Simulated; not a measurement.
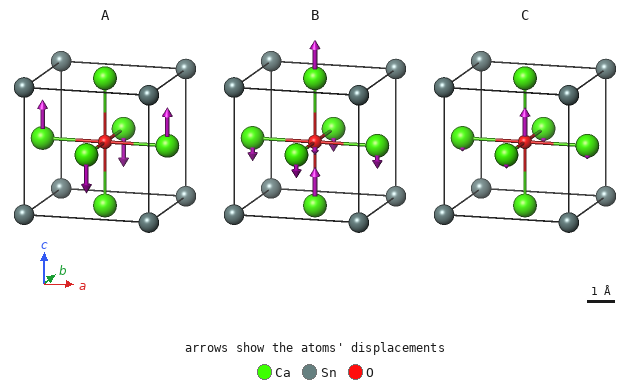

Modes of a crystal of Ca3SnO (a generated structure), space group Pm-3m (No. 221), at the zone centre (one member of each degenerate set). Displacements are drawn as purple arrows; their common scale and sign are arbitrary. A ball-and-stick model of the cell of the calculation, seen from a free direction.

Method: DFT PBE, scalar-relativistic, plane waves, PAW.

The frequencies depend somewhat on the k-mesh and the smearing.

Which are infrared-active and which Raman-active?

Answer. A is T₂u, silent by symmetry (neither infrared- nor Raman-active) (149 cm⁻¹). B is T₁u, infrared-active by symmetry (239 cm⁻¹). C is T₁u, infrared-active by symmetry (277 cm⁻¹). The crystal has a centre of inversion, so no mode is both. In a metal the free carriers screen the infrared response.

Time and hardware: the PBE phonon run behind this took 17 min of wall time on one thread of Arm Neoverse V2, with a peak memory of 1.5 GiB. The host was shared, so the time is rough. The program was a development build.
